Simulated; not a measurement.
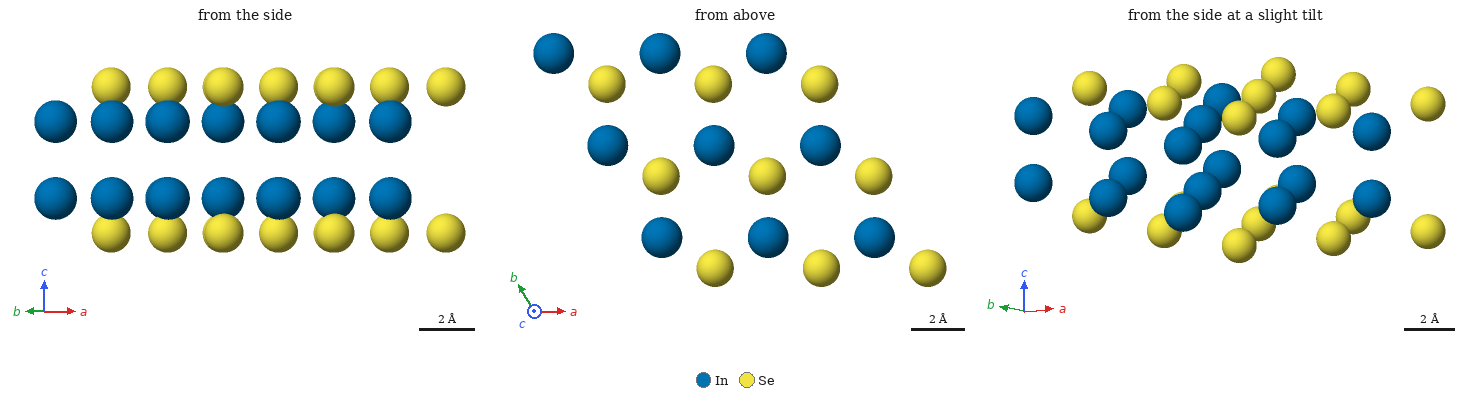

A spheres-only picture of a periodic slab, seen from the side, from above and from the side at a slight tilt. The surface normal points up in side views; the vacuum is left out. 3×3 cells are drawn in the plane, with atoms at the edges repeated.

The cell holds 2 In, 2 Se.

### Are the two faces alike, and what ends them?

The top face ends in Se, the bottom face in Se. The two faces are alike.

### Give the thickness from the bottom atom to the top atom.

About 5 Å from the lowest to the highest atom.

### Go down through the slab and list the planes.

Four planes: Se / In / In / Se.

The structure was taken from a structure type filled with these elements by a generator (whether the compound takes this form wasn't checked). The cell was then strained or its atoms displaced on purpose. An electronic-structure calculation with the program was run on it.

The r2SCAN single point behind this (4 atoms in its input) took 65 s of wall time on 4 threads of Arm Neoverse V2, with a peak memory of 2.2 GiB. The host was shared, and the program was a development build.
